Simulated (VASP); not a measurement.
**Geometry relaxation of Ta (part 2 of 3)**

Continued. System: Ta (2 atoms in the cell). Method: Kohn-Sham DFT of a periodic cell, PBE, VASP PAW PBE potentials, recommended, no spin polarisation (VASP 6.6.1); cutoff 600 eV, 6×6×4 k-mesh, Gaussian smearing of 0.1 eV. The structure was made by a generator; it need not be a known phase. It belongs to a series of runs on one base structure; here: random cell with space group P6/mmm (No. 191).

Geometry of the input (Å; fractional positions):
```
3.1999  0.0000  0.0000
-1.5999  2.7712  0.0000
0.0000  0.0000  4.5223
Ta 0.0000  0.0000  0.2640
Ta 0.0000  0.0000  0.7360
```

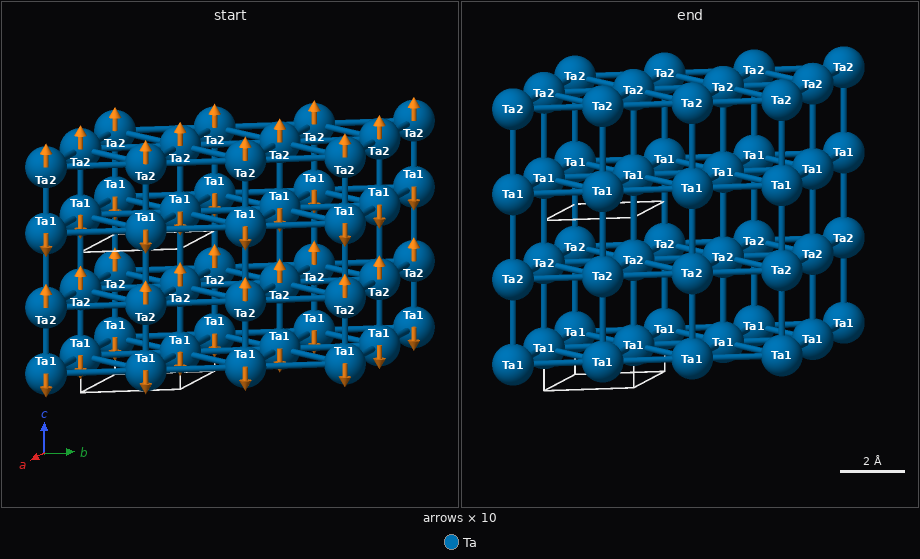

**Figure 1.** Before (left) and after (right) the relaxation, at one scale (ball-and-stick view of the cell of the calculation, repeated 2 × 3 × 2, seen slightly off an axis). The orange arrows give the displacements (without the part carried along by the change of the cell), magnified 10 times. Over 15 geometry steps the energy falls by 1356 meV per atom. Largest force component: 6.4 eV/Å at the start, 0.0072 eV/Å at the end. The largest moves relative to the cell, 0.077 Å, are those of Ta1 and Ta2. The volume changes by −1.9 %, with a = b 3.200 → 2.877 Å (−10.1 %), c 4.522 → 5.486 Å (+21.3 %). Among the contacts that change: Ta1–Ta2 2.134 → 2.743 Å, Ta1–Ta1 3.200 → 2.877 Å. The space group stays P6/mmm (No. 191). (Atoms are counted from 1 in the order of the input.)

**Parts of OUTCAR**
```
SYSTEM = Ta
   PREC = Accurate
   ENCUT = 600
   EDIFF = 1E-6
   ISMEAR = 0
   LREAL = .False.
   LASPH = .True.
   NELM = 100
   ISIF = 3
   GGA = PE
   IBRION = 2
   NSW = 90
   EDIFFG = -0.04

 ion  position               nearest neighbor table
   1  0.000  0.000  0.264-   2 2.13   2 2.39
   2  0.000  0.000  0.736-   1 2.13   1 2.39

  LATTYP: Found a hexagonal cell.
 ALAT       =     3.1998980227
 C/A-ratio  =     1.4132719618

  Lattice vectors:

 A1 = (   3.1998980227,   0.0000000000,   0.0000000000)
 A2 = (  -1.5999490114,   2.7711929772,   0.0000000000)
 A3 = (   0.0000000000,   0.0000000000,   4.5223261560)

Analysis of symmetry for initial positions (statically):
=====================================================================
 Subroutine PRICEL returns:
 Original cell was already a primitive cell.

 Routine SETGRP: Setting up the symmetry group for a
 hexagonal supercell.

 Subroutine GETGRP returns: Found 24 space group operations
 (whereof 24 operations were pure point group operations)
 out of a pool of 24 trial point group operations.

The static configuration has the point symmetry D_6h.

Analysis of symmetry for dynamics (positions and initial velocities):
=====================================================================
 Subroutine PRICEL returns:
 Original cell was already a primitive cell.

 Routine SETGRP: Setting up the symmetry group for a
 hexagonal supercell.

 Subroutine GETGRP returns: Found 24 space group operations
 (whereof 24 operations were pure point group operations)
 out of a pool of 24 trial point group operations.

The dynamic configuration has the point symmetry D_6h.

 Subroutine INISYM returns: Found 24 space group operations
 (whereof 24 operations are pure point group operations),
 and found     1 'primitive' translations

----------------------------------------------------------------------------------------

                                     Primitive cell

  volume of cell :      40.1019

  direct lattice vectors                    reciprocal lattice vectors
     3.199898023  0.000000000  0.000000000     0.312509959  0.180427709  0.000000000
    -1.599949011  2.771192977  0.000000000     0.000000000  0.360855418  0.000000000
     0.000000000  0.000000000  4.522326156     0.000000000  0.000000000  0.221125139

  length of vectors
     3.199898023  3.199898023  4.522326156     0.360855418  0.360855418  0.221125139

  position of ions in fractional coordinates (direct lattice)
     0.000000000  0.000000000  0.264010000
     0.000000000  0.000000000  0.735990000

  ion indices of the primitive-cell ions
   primitive index   ion index
                 1           1
                 2           2

----------------------------------------------------------------------------------------

 KPOINTS: Automatic mesh

Automatic generation of k-mesh.
 Grid dimensions read from file:
 generate k-points for:    6    6    4

 Generating k-lattice:

  Cartesian coordinates                     Fractional coordinates (reciprocal lattice)
     0.052084993  0.030071285  0.000000000     0.166666667  0.000000000  0.000000000
     0.000000000  0.060142570  0.000000000     0.000000000  0.166666667  0.000000000
     0.000000000  0.000000000  0.055281285     0.000000000  0.000000000  0.250000000

  Length of vectors
     0.060142570  0.060142570  0.055281285

  Shift w.r.t. Gamma in fractional coordinates (k-lattice)
     0.000000000  0.000000000  0.000000000

 Subroutine IBZKPT returns following result:
 ===========================================

 Found     21 irreducible k-points:

 Following reciprocal coordinates:
            Coordinates               Weight
  0.000000  0.000000  0.000000      1.000000
  0.166667 -0.000000  0.000000      6.000000
  0.333333  0.000000  0.000000      6.000000
  0.500000 -0.000000  0.000000      3.000000
  0.166667  0.166667  0.000000      6.000000
  0.333333  0.166667  0.000000     12.000000
  0.333333  0.333333  0.000000      2.000000
  0.000000  0.000000  0.250000      2.000000
  0.166667 -0.000000  0.250000     12.000000
  0.333333  0.000000  0.250000     12.000000
  0.500000 -0.000000  0.250000      6.000000
  0.166667  0.166667  0.250000     12.000000
  0.333333  0.166667  0.250000     24.000000
  0.333333  0.333333  0.250000      4.000000
  0.000000  0.000000  0.500000      1.000000
  0.166667 -0.000000  0.500000      6.000000
  0.333333  0.000000  0.500000      6.000000
  0.500000 -0.000000  0.500000      3.000000
  0.166667  0.166667  0.500000      6.000000
  0.333333  0.166667  0.500000     12.000000
  0.333333  0.333333  0.500000      2.000000
   k-points           NKPTS =     21   k-points in BZ     NKDIM =     21   number of bands    NBANDS=     15
   number of dos      NEDOS =    301   number of ions     NIONS =      2
   total plane-waves  NPLWV =  28224
   dimension x,y,z NGX =    28 NGY =   28 NGZ =   36
   dimension x,y,z NGXF=    56 NGYF=   56 NGZF=   72
   ions per type =               2
   NGX,Y,Z   is equivalent  to a cutoff of  14.55, 14.55, 13.23 a.u.
   NGXF,Y,Z  is equivalent  to a cutoff of  29.09, 29.09, 26.47 a.u.
 SYSTEM =  Ta
   PREC   = accura    normal or accurate (medium, high low for compatibility)
   ISTART =      0    job   : 0-new  1-cont  2-samecut
   ICHARG =      2    charge: 1-file 2-atom 10-const
   ISPIN  =      1    spin polarized calculation?
   LNONCOLLINEAR =      F non collinear calculations
   LSORBIT =      F    spin-orbit coupling
   LASPH  =      T    aspherical Exc in radial PAW
   ENCUT  =  600.0 eV  44.10 Ry    6.64 a.u.   6.39  6.39  9.03*2*pi/ulx,y,z
   NELM   =    100;   NELMIN=  2; NELMDL= -5     # of ELM steps
   EDIFF  = 0.1E-05   stopping-criterion for ELM
   LREAL  =      F    real-space projection
   EDIFFG = -.4E-01   stopping-criterion for IOM
   NSW    =     90    number of steps for IOM
   IBRION =      2    ionic relax: 0-MD 1-quasi-New 2-CG
   NFREE  =      1    steps in history (QN), initial steepest desc. (CG)
   ISIF   =      3    stress and relaxation
   ISYM   =      2    0-nonsym 1-usesym 2-fastsym
   POTIM  = 0.5000    time-step for ionic-motion
   TEBEG  =    0.0;   TEEND  =   0.0 temperature during run
   PSTRESS=    0.0 pullay stress
   NELECT =      22.0000    total number of electrons
   NUPDOWN=      -1.0000    fix difference up-down
   EMIN   =  10.00;   EMAX   =-10.00  energy-range for DOS
   EFERMI =   0.00;   METHOD = LEGACY
   ISMEAR =     0;   SIGMA  =   0.10  broadening in eV -4-tet -1-fermi 0-gaus
   EFERMI_NEDOS =   21; number of points for ismear=-14 and -15
   IALGO  =     38    algorithm
   IMIX   =      4    mixing-type and parameters
     AMIX     =   0.40;   BMIX     =  1.00
     AMIX_MAG =   1.60;   BMIX_MAG =  1.00
  volume/ion in A,a.u.               =      20.05       135.31
  Fermi-wavevector in a.u.,A,eV,Ry     =   1.340173  2.532559 24.436922  1.796063
  Thomas-Fermi vector in A             =   2.468507
   LORBIT       =      0    0 simple, 1 ext, 2 COOP (PROOUT), +10 PAW based schemes
   GGA     = PE    functional components
   LHFCALC =     F    Hartree Fock is set to
   AEXX    =    0.0000 exact exchange contribution
   IVDW    =     0    specifies the selected vdW correction
   LEPSILON=     F    determine dielectric tensor
   LRPA    =     F    only Hartree local field effects (RPA)
 conjugate gradient relaxation of ions
 non-spin polarized calculation
 Gauss-broadening in eV      SIGMA  =   0.10
  energy-cutoff  :      600.00
  volume of cell :       40.10
 maximum number of plane-waves:      1362
 NGX is ok and might be reduce to    28
   NGX = 13   NGY = 13   NGZ = 19

--------------------------------------- Ionic step        1  -------------------------------------------

 number of electron      21.9999998 magnetization

 Free energy of the ion-electron system (eV)
  ---------------------------------------------------
  ext. energy  EPLUGINS =         0.00000000
  ---------------------------------------------------
  free energy    TOTEN  =       -19.67318173 eV

  energy without entropy =      -19.66945849  energy(sigma->0) =      -19.67132011

------------------------ aborting loop because EDIFF is reached ----------------------------------------

  FORCE on cell =-STRESS in cart. coord.  units (eV):
  Direction    XX          YY          ZZ          XY          YZ          ZX
  --------------------------------------------------------------------------------------
  -------------------------------------------------------------------------------------
  Total       -3.0334948     -3.0334948     21.3249041      0.0000000      0.0000000     -0.0000000
  in kB     -121.1962136   -121.1962136    851.9868284      0.0000000      0.0000000     -0.0000000
  external PRESSURE =     203.1981337 kB  Pullay stress =       0.0000000 kB

 VOLUME and BASIS-vectors are now :
 -----------------------------------------------------------------------------
  energy-cutoff  :      600.00
  volume of cell :       40.10
      direct lattice vectors                 reciprocal lattice vectors
     3.199898023  0.000000000  0.000000000     0.312509959  0.180427709  0.000000000
    -1.599949011  2.771192977  0.000000000     0.000000000  0.360855418  0.000000000
     0.000000000  0.000000000  4.522326156     0.000000000  0.000000000  0.221125139

 POSITION                                       TOTAL-FORCE (eV/Angst)
 -----------------------------------------------------------------------------------
      0.00000      0.00000      1.19394        -0.000000     -0.000000     -6.431321
      0.00000      0.00000      3.32839         0.000000      0.000000      6.431321
 -----------------------------------------------------------------------------------
    total drift:                               -0.000000     -0.000000      0.000000

  FREE ENERGIE OF THE ION-ELECTRON SYSTEM (eV)
  ---------------------------------------------------
  free  energy   TOTEN  =       -19.6731817317 eV

  energy  without entropy=      -19.6694584941  energy(sigma->0) =      -19.67132011

--------------------------------------- Ionic step        2  -------------------------------------------

 number of electron      22.0000012 magnetization

------------------------ aborting loop because EDIFF is reached ----------------------------------------

  FORCE on cell =-STRESS in cart. coord.  units (eV):
  Direction    XX          YY          ZZ          XY          YZ          ZX
  --------------------------------------------------------------------------------------
  -------------------------------------------------------------------------------------
  Total       -3.7505020     -3.7505020     -2.4493277      0.0000000     -0.0000000     -0.0000000
  in kB     -115.1862224   -115.1862224    -75.2242785      0.0000000     -0.0000000     -0.0000000
  external PRESSURE =    -101.8655745 kB  Pullay stress =       0.0000000 kB

 VOLUME and BASIS-vectors are now :
 -----------------------------------------------------------------------------
  energy-cutoff  :      600.00
  volume of cell :       52.17
      direct lattice vectors                 reciprocal lattice vectors
     2.965755338  0.000000000 -0.000000000     0.337182230  0.194672252  0.000000000
    -1.482877669  2.568419464  0.000000000    -0.000000000  0.389344503 -0.000000000
    -0.000000000  0.000000000  6.848542835     0.000000000 -0.000000000  0.146016463

 POSITION                                       TOTAL-FORCE (eV/Angst)
 -----------------------------------------------------------------------------------
      1.48288      2.56842      1.33822        -0.000000      0.000000      0.914785
     -0.00000      0.00000      5.51032         0.000000     -0.000000     -0.914785
 -----------------------------------------------------------------------------------
    total drift:                               -0.000000      0.000000      0.000000

  FREE ENERGIE OF THE ION-ELECTRON SYSTEM (eV)
  ---------------------------------------------------
  free  energy   TOTEN  =       -20.6389284518 eV

  energy  without entropy=      -20.6186397374  energy(sigma->0) =      -20.62878409

--------------------------------------- Ionic step        3  -------------------------------------------

 number of electron      22.0000007 magnetization

------------------------ aborting loop because EDIFF is reached ----------------------------------------

  FORCE on cell =-STRESS in cart. coord.  units (eV):
  Direction    XX          YY          ZZ          XY          YZ          ZX
  --------------------------------------------------------------------------------------
  -------------------------------------------------------------------------------------
  Total       -4.0864486     -4.0864486     -2.3419680      0.0000000      0.0000000      0.0000000
  in kB     -127.3132015   -127.3132015    -72.9639523      0.0000000      0.0000000      0.0000000
  external PRESSURE =    -109.1967851 kB  Pullay stress =       0.0000000 kB

 VOLUME and BASIS-vectors are now :
 -----------------------------------------------------------------------------
  energy-cutoff  :      600.00
  volume of cell :       51.43
      direct lattice vectors                 reciprocal lattice vectors
     2.983701812  0.000000000 -0.000000000     0.335154135  0.193501330  0.000000000
    -1.491850906  2.583961567  0.000000000    -0.000000000  0.387002660 -0.000000000
    -0.000000000  0.000000000  6.670243916     0.000000000 -0.000000000  0.149919555

 POSITION                                       TOTAL-FORCE (eV/Angst)
 -----------------------------------------------------------------------------------
     -0.00000      0.00000      1.32655        -0.000000      0.000000      1.237042
      2.98370      0.00000      5.34370         0.000000     -0.000000     -1.237042
 -----------------------------------------------------------------------------------
    total drift:                                0.000000      0.000000     -0.000000

  FREE ENERGIE OF THE ION-ELECTRON SYSTEM (eV)
  ---------------------------------------------------
  free  energy   TOTEN  =       -20.7057011554 eV

  energy  without entropy=      -20.6858102901  energy(sigma->0) =      -20.69575572

 E-fermi :   3.1390     XC(G=0): -10.7223     alpha+bet : -9.4555

 val. band max:        3.0850104593   @ k =   0.1667   0.1667   0.5000
 cond. band min:       3.1619066896   @ k =   0.3333   0.0000   0.2500
 fundamental gap:      0.0768962303
 Fermi energy:         3.1390099303

 k-point     1 :       0.0000    0.0000    0.0000
  band No.  band energies     occupation
      1     -31.5999      2.00000
      2     -30.8099      2.00000
      3     -30.8099      2.00000
      4     -30.7767      2.00000
      5     -30.7286      2.00000
      6     -30.7286      2.00000
      7      -3.6847      2.00000
      8      -1.3310      2.00000
      9       1.0862      2.00000
     10       2.7071      2.00000
     11       3.7697      0.00000
     12       3.7697      0.00000
     13       4.3658      0.00000
     14       4.3658      0.00000
     15       5.7478      0.00000
```

Run time: the PBE cell relaxation behind this (2 atoms in its input) took 75 s of wall time on one MPI rank of Intel Xeon 6975P-C (Granite Rapids). The command was `mpirun -np 1 vasp_std > vasp.out`. The host was shared with other jobs, which can slow a run.
